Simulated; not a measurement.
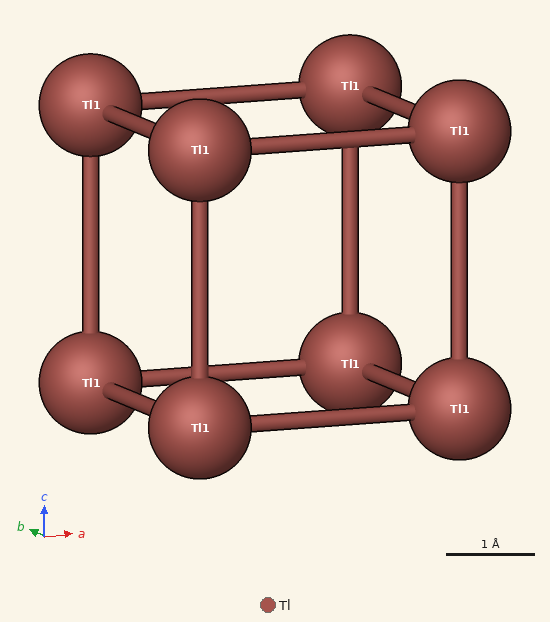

Fig. 1: The input geometry (ball-and-stick view of the cell of the calculation, seen slightly off an axis; atoms are numbered from 1 in the order of the input).

## Run report: Tl, geometry relaxation

- system: Tl (Pm-3m, 1 atom in the cell)
- method: DFT, PBE, all-electron LAPW, Dirac equation with spin-orbit coupling

It belongs to a series of runs on one base structure; here: sc relaxed, LAPW. Figures and captions count atoms from 1; the log counts them from 0 in places.

## The input
```yaml
crystal:
  lattice:
    - [3.2309338526, 0.0, 0.0]
    - [0.0, 3.2309338526, 0.0]
    - [0.0, 0.0, 3.2309338526]
  atoms:
    - { symbol: Tl, position: [0.0, 0.0, 0.0] }
kpoints:
  mp_grid: { grid: [13, 13, 13] }
scf:
  occupations: { method: fermi_dirac, width: 0.05 }
hamiltonian:
  xc: pbe
  pseudopotentials: { kind: all_electron, lapw: { basis_error: 0.0005 } }
output:
  forces: true
  stress: true
  eigenvalues: true
  populations: true
relax:
  f_tol: 0.005
  max_steps: 25
  cell: {}
magnetization:
  noncollinear: true
  spin_orbit: true
```

Run as:
```bash
dft run input.yaml --threads 2 --pin off --max-ram 5120MiB --backend cpu --events-out ev --progress --plain --runs-dir out
```

## What the program printed
```
The last accepted step is kept in [file] (removed where the run ends without a failure and the disk answers)
Tl: projections on atomic orbitals take those of the free atom 1s2 2s2 2p6 3s2 3p6 3d10 4s2 4p6 4d10 4f14 5s2 5p6 5d10 6s2 6p1, of charge +0.00 (hamiltonian.pseudopotentials.projection_atoms)
LAPW: plane waves up to 7.610 Å⁻¹, error target 5.0e-4 eV per atom; Dirac's equation on spinors; Tl in spheres of 1.567 Å, 35 of its electrons in bands (how accurate: hamiltonian.pseudopotentials.lapw.basis_error, Limitations)
Engine: dft, aarch64-unknown-linux-gnu
Pseudopotentials: kind: all_electron
Pseudopotential: Tl, LAPW, valence charge 35, lapw/all_electron/dirac/gaussian/Tl, Dirac's equation, gaussian nucleus
Functional definition: PBE
  parameter kappa = 0.804
  parameter beta = 0.06672455060314922
  exchange = pbe_x(kappa = kappa, mu = beta*pi^2/3)
  correlation = pbe_c(beta = beta)
non-collinear run that drives no moment, with spin-orbit: no starting moment large enough to seed its density (crystal.atoms[].spin), no starting occupations that ask for one, no magnetisation constraint and no magnetic field, so the semilocal B_xc is pinned to zero
Crystal: 1 atoms, lattice volume = 33.728 Å³
Basis set: ecut = 220.65458116483296 eV, 251 PW (Γ), exchange–correlation at level 2
Bands: 44, of which v1, the nominal top of the filled ones, is band 35 counted from 1 (34 counted from 0)
Symmetry: 48 space group operations + 48 with time reversal
Magnetic group: BNS 221.93 (UNI 1595), of the structure as read, at distance tolerance 3.2e-5 Å
k-points: 84 of 2197
Non-local potential: Tl, projectors of the file, none
Initial density: superposition of atomic densities (chi_scale 0.1, normalization cell)
Initial wavefunctions: plane waves of lowest kinetic energy (no species holds an atomic orbital)
Functional: x = pbe(κ = 0.804, μ = 0.2195149727645171), c = pbe(β = 0.06672455060314922)
iter 1 solved again at ethr=1.42e-5 eV; its pass at ethr=1.00e-1 eV (dr2=4.96e-3 eV) is discarded
SCF iter   1: F=—  HF=-551945.680374 eV  |F-HF|=—  |Δ(HF+E_count)|=         —  Δρ=4.74e-3  dr2=4.99e-3  dr2_m=0.00e0 (ungated)  ethr=1.42e-5  |M|=0.00e0 ∫|m|=0.00e0 μB  β_m=0.30  ⟨swp⟩=3.6  Hψ=24384  notcnv=0
preconditioner: auto → none  [metal: Δε(μ)=0.011 eV  Ē_g=16.594 eV  σ=0.050 eV  W_gap=0.05  n_scr=6 (ndim 8)  ℏωp=23.1 eV  f_vac=0.232  D(μ)=0.98/eV (n_scr^D=6)  sad-step TF]
SCF iter   2: F=—  HF=-551945.665702 eV  |F-HF|=—  |Δ(HF+E_count)|=   1.47e-2  Δρ=3.45e-3  dr2=2.69e-3  dr2_m=0.00e0 (ungated)  ethr=1.42e-5  |M|=0.00e0 ∫|m|=0.00e0 μB  β_m=0.41  ⟨swp⟩=2.0  Hψ=10538  notcnv=0
SCF iter   3: F=—  HF=-551945.664105 eV  |F-HF|=—  |Δ(HF+E_count)|=   1.60e-3  Δρ=1.68e-3  dr2=6.86e-4  dr2_m=0.00e0 (ungated)  ethr=7.68e-6  |M|=0.00e0 ∫|m|=0.00e0 μB  β_m=0.56  ⟨swp⟩=2.7  Hψ=11077  notcnv=0
iter 4 solved again at ethr=1.09e-7 eV; its pass at ethr=1.96e-6 eV (dr2=3.83e-5 eV) is discarded
SCF iter   4: F=—  HF=-551945.664683 eV  |F-HF|=—  |Δ(HF+E_count)|=   5.78e-4  Δρ=3.69e-4  dr2=3.83e-5  dr2_m=0.00e0 (ungated)  ethr=1.09e-7  |M|=0.00e0 ∫|m|=0.00e0 μB  β_m=0.62  ⟨swp⟩=2.0  Hψ=18425  notcnv=0
SCF iter   5: F=—  HF=-551945.664727 eV  |F-HF|=—  |Δ(HF+E_count)|=   4.40e-5  Δρ=4.45e-5  dr2=8.14e-7  dr2_m=0.00e0 (ungated)  ethr=1.09e-7  |M|=0.00e0 ∫|m|=0.00e0 μB  β_m=0.75  ⟨swp⟩=3.0  Hψ=10779  notcnv=0
SCF iter   6: F=-551945.664728 eV  HF=-551945.664728 eV  |F-HF|=2.44e-9  |Δ(HF+E_count)|=   9.31e-7  Δρ=2.22e-6  dr2=1.41e-9  dr2_m=0.00e0 (ungated)  ethr=2.32e-9  |M|=0.00e0 ∫|m|=0.00e0 μB  ⟨swp⟩=3.0  Hψ=10789  notcnv=0
SCF 1 converged in 6 iterations: F = -551945.664728 eV  dr2 = 1.41e-9
relax step   1: F+E_penalty+E_count = -551945.66472771 eV  Δ(F+E_penalty+E_count) = +0.000e0 eV  max|allowed force component| = 0.000e0 eV/Å  Δτ_max = 0.0000 Å  P = +0.006 GPa  Ω = 33.728 Å³  (6 SCF iters, accepted)
Initial density: handed on by an earlier stage of this run
Initial wavefunctions: those handed on with the density
iter 1 solved again at ethr=3.90e-12 eV; its pass at ethr=1.00e-1 eV (dr2=1.37e-9 eV) is discarded
SCF iter   1: F=—  HF=-551945.664728 eV  |F-HF|=—  |Δ(HF+E_count)|=         —  Δρ=2.14e-6  dr2=1.39e-9  dr2_m=0.00e0 (ungated)  ethr=3.90e-12  |M|=0.00e0 ∫|m|=0.00e0 μB  β_m=0.30  ⟨swp⟩=8.2  Hψ=20756  notcnv=0
preconditioner: auto → none  [metal: Δε(μ)=0.009 eV  Ē_g=16.838 eV  σ=0.050 eV  W_gap=0.04  n_scr=6 (ndim 8)  ℏωp=23.1 eV  f_vac=0.229  D(μ)=0.95/eV (n_scr^D=6)]
SCF iter   2: F=-551945.664728 eV  HF=-551945.664728 eV  |F-HF|=2.21e-9  |Δ(HF+E_count)|=   2.33e-9  Δρ=1.54e-6  dr2=7.72e-10  dr2_m=0.00e0 (ungated)  ethr=3.90e-12  |M|=0.00e0 ∫|m|=0.00e0 μB  ⟨swp⟩=2.9  Hψ=10712  notcnv=0
SCF 2 converged in 2 iterations: F = -551945.664728 eV  dr2 = 7.72e-10
relax step   2: F+E_penalty+E_count = -551945.66472771 eV  Δ(F+E_penalty+E_count) = -1.164e-9 eV  max|allowed force component| = 0.000e0 eV/Å  Δτ_max = 0.0000 Å  P = +0.006 GPa  Ω = 33.728 Å³  stress off target by 5.58e-3 GPa  SCF on the basis re-selected at this cell (its energy is not comparable with the rows above)  (2 SCF iters)
```

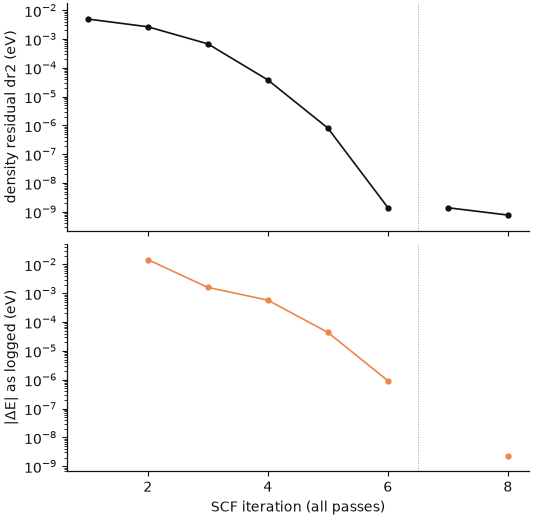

Fig. 2: Convergence of the self-consistent field: density residual dr2 and size of the energy change against the SCF iteration. The dotted lines part the SCF passes of the relaxation: geometry steps, rejected trials and re-solves on a re-selected basis. The passes take 6 and 2 iterations.

```
basis re-selected at this cell: Δ(F+E_penalty+E_count) = -1.164e-9 eV, ΔP = +0.000 GPa vs the last step (what re-selecting the basis moved, after the strain that the cell walked since its last selection, with what the two solves' SCF thresholds leave and, on support functions, any second-order correction that the steps lacked; it is no measure of the basis error at this ecutwfc). This SCF's stress stands 5.58e-3 GPa from its target on what of the cell is left free (relax.cell.stress_tol is 5.00e-2 GPa) and its largest allowed force component is 0.00e0 eV/Å (relax.f_tol is 5.00e-3 eV/Å): within both
SCF converged after 2 iterations
Magnetization: |M| = 0.0000 μB,  M = (+0.0000, +0.0000, +0.0000) μB
Absolute magnetization: 0.0000 μB (∫|m|)
  site 0: m = (+0.0000, +0.0000, +0.0000) μB, |m| = 0.0000 μB  (R = 1.57 Å)
Free energy (F): -551945.664728 eV
Harris-Foulkes:  -551945.664728 eV  (|F-HF|=2.21e-9)
Internal energy: -551945.657592 eV  (E = F + TS)
E sigma→0 (E₀):  -551945.661160 eV
Entropy (-TS):   -0.007136 eV (-7.136 meV/atom)
Fermi energy:    12.610654 eV
--- Per-component energies (eV) ---
  E_band       = -1909.334845
  E_kinetic    = 639007.484855
  E_xc         = -10393.074791
  E_electrostatic = -1180560.067657  (all electrons and nuclei)
  E_smearing   = -0.007136  (= −TS)
  E_closure    = 0.000000  (closes the sum)
  E_atoms      = -551943.457813  (free atoms, spherical and without spin; not in F)
  Σ components = -551945.664728   (vs F -551945.664728, Δ=0.00e0)
  Basis errors (estimates in eV, not in F): energy 1.6e-4 per atom: plane waves 1.6e-4 (8.9e-5 summed), levels above the bands 1.8e-71, relativity 8.0e-8, radial functions 9.8e-7, core shells 1.1e-7; eigenvalues (radial functions only) 1.6e-6; not estimated: angular momenta, meshes, grids; target (lapw.basis_error) 5.0e-4; muffin-tin radii Tl 1.567 Å
--- Forces (eV/Å), atoms counted from 1 ---
  atom   1  Tl     0.00000000    -0.00000000     0.00000000
  max |Σ_I F_I| component: 4.20e-26 eV/Å
--- Stress (GPa, compression-positive) ---
        0.005580      -0.000000       0.000000
       -0.000000       0.005580       0.000000
        0.000000       0.000000       0.005580
  P = ⅓ Tr σ = 0.0056 GPa (0.056 kbar)
--- Band table (eV; the first three rows and the last of 84) ---
  k-point 0: bands = ["-113.7608", "-113.7608", "-99.4673", "-99.4673", "-99.4673", "-99.4673", "-99.4669", "-99.4669", "-94.8687", "-94.8687", "-94.8684", "-94.8684", "-94.8684", "-94.8684", "-94.8680", "-94.8680", "-74.0936", "-74.0936", "-53.8760", "-53.8760", "-53.8760", "-53.8760", "-0.2043", "-0.2043", "-0.2043", "-0.2043", "1.9491", "1.9491", "1.9491", "1.9491", "2.4660", "2.4660", "3.3963", "3.3963", "17.7886", "17.7886", "19.8245", "19.8245", "19.8245", "19.8245", "22.0311", "22.0311", "23.6774", "23.6774"]
  k-point 1: bands = ["-113.7608", "-113.7608", "-99.4673", "-99.4673", "-99.4673", "-99.4673", "-99.4669", "-99.4669", "-94.8687", "-94.8687", "-94.8684", "-94.8684", "-94.8684", "-94.8684", "-94.8680", "-94.8680", "-74.0937", "-74.0937", "-53.8766", "-53.8766", "-53.8760", "-53.8760", "-0.2039", "-0.2039", "-0.1896", "-0.1896", "1.9480", "1.9480", "1.9547", "1.9547", "2.4551", "2.4551", "3.4849", "3.4849", "17.4317", "17.4317", "19.1769", "19.1769", "19.9374", "19.9374", "22.4575", "22.4575", "23.7032", "23.7032"]
  k-point 2: bands = ["-113.7608", "-113.7608", "-99.4673", "-99.4673", "-99.4673", "-99.4673", "-99.4669", "-99.4669", "-94.8687", "-94.8687", "-94.8684", "-94.8684", "-94.8684", "-94.8684", "-94.8680", "-94.8680", "-74.0939", "-74.0939", "-53.8782", "-53.8782", "-53.8758", "-53.8758", "-0.2027", "-0.2027", "-0.1528", "-0.1528", "1.9442", "1.9442", "1.9699", "1.9699", "2.4261", "2.4261", "3.7570", "3.7570", "16.0339", "16.0339", "19.0124", "19.0124", "20.2664", "20.2664", "22.7782", "22.7782", "23.7801", "23.7801"]
  k-point 83: bands = ["-113.7603", "-113.7603", "-99.4673", "-99.4673", "-99.4673", "-99.4673", "-99.4669", "-99.4669", "-94.8687", "-94.8687", "-94.8684", "-94.8684", "-94.8684", "-94.8684", "-94.8680", "-94.8680", "-74.0968", "-74.0968", "-53.8893", "-53.8893", "-53.8893", "-53.8893", "-0.0668", "-0.0668", "-0.0663", "-0.0663", "1.8046", "1.8046", "2.4442", "2.4442", "2.4480", "2.4480", "11.3737", "11.3737", "13.3987", "13.3987", "15.2118", "15.2118", "15.3224", "15.3224", "19.4559", "19.4559", "20.4654", "20.4654"]
--- Relaxed structure (1 steps of the walk, 1 accepted, 1 SCFs on fresh bases) ---
  F+E_penalty+E_count = -551945.66472771 eV   max|allowed force component| = 0.000e0 eV/Å   (the final SCF, on the basis selected at the relaxed cell)
  cell:  # Å, volume = 33.7275 Å³
    - [3.2309338526, 0.0, 0.0]
    - [0.0, 3.2309338526, 0.0]
    - [0.0, 0.0, 3.2309338526]
  atoms:
    - { symbol: Tl, position: [0.0, 0.0, 0.0] }
--- Löwdin populations: 1 site ---
  site symbol       q [e]
     0     Tl     80.8873
  spilling = 0.001391 (of n_electrons = 81.000000)
```

## File populations.tsv
```
# site	symbol	l	j	q
# orbitals = lowdin
# n_electrons = 81.000000
# spilling = 0.001391
# projection_atom_Tl: 1s2 2s2 2p6 3s2 3p6 3d10 4s2 4p6 4d10 4f14 5s2 5p6 5d10 6s2 6p1
0	Tl	0_1S	0.5	2.000000
0	Tl	0_2S	0.5	1.999989
0	Tl	0_3S	0.5	1.999864
0	Tl	0_4S	0.5	1.998701
0	Tl	0_5S	0.5	1.985173
0	Tl	0_6S	0.5	1.497219
0	Tl	1_2P	0.5	1.984206
0	Tl	1_2P	1.5	4.000128
0	Tl	1_3P	0.5	1.985216
0	Tl	1_3P	1.5	3.996465
0	Tl	1_4P	0.5	1.982177
0	Tl	1_4P	1.5	3.994411
0	Tl	1_5P	0.5	1.963424
0	Tl	1_5P	1.5	3.990576
0	Tl	1_6P	0.5	0.692646
0	Tl	1_6P	1.5	0.860326
0	Tl	2_3D	1.5	3.998597
0	Tl	2_3D	2.5	5.999738
0	Tl	2_4D	1.5	3.998192
0	Tl	2_4D	2.5	5.998768
0	Tl	2_5D	1.5	3.989325
0	Tl	2_5D	2.5	5.972972
0	Tl	3_4F	2.5	5.999639
0	Tl	3_4F	3.5	7.999550
```

## Trajectory as extended XYZ (Å, eV, eV/Å), 2 frames, from step=1 to step=2
```
1
Lattice="3.2309 0.0000 0.0000 0.0000 3.2309 0.0000 0.0000 0.0000 3.2309" Properties=species:S:1:pos:R:3:forces:R:3 step=1 energy=-551945.66473 pressure_GPa=0.01
Tl    0.0000    0.0000    0.0000    0.0000   0.0000   0.0000
1
Lattice="3.2309 0.0000 0.0000 0.0000 3.2309 0.0000 0.0000 0.0000 3.2309" Properties=species:S:1:pos:R:3:forces:R:3 step=2 energy=-551945.66473 pressure_GPa=0.01
Tl    0.0000    0.0000    0.0000    0.0000   0.0000   0.0000
```

## Summary

```json
{"quantity": "outcome", "value": "converged"}
{"quantity": "space group (tolerance 0.01 Å)", "value": "Pm-3m (221)"}
{"quantity": "electrons in bands", "value": "35"}
{"quantity": "free energy", "value": "−551945.6647 eV"}
{"quantity": "Fermi energy", "value": "12.611 eV"}
{"quantity": "net moment of the cell", "value": "0.00 μB"}
{"quantity": "integrated absolute moment", "value": "0.00 μB"}
{"quantity": "pressure", "value": "0.01 GPa"}
{"quantity": "final volume", "value": "33.73 Å³"}
{"quantity": "largest force (length of the vector) at the end", "value": "under 0.001 eV/Å"}
{"quantity": "final cell", "value": "a = 3.231 Å, b = 3.231 Å, c = 3.231 Å, α = 90.00°, β = 90.00°, γ = 90.00°"}
{"quantity": "hardware", "value": "2 threads of Arm Neoverse V1, 24 GiB of memory available, shared host"}
{"quantity": "wall time", "value": "72 s (CPU time 2.4 min)"}
{"quantity": "peak memory", "value": "0.53 GiB"}
```
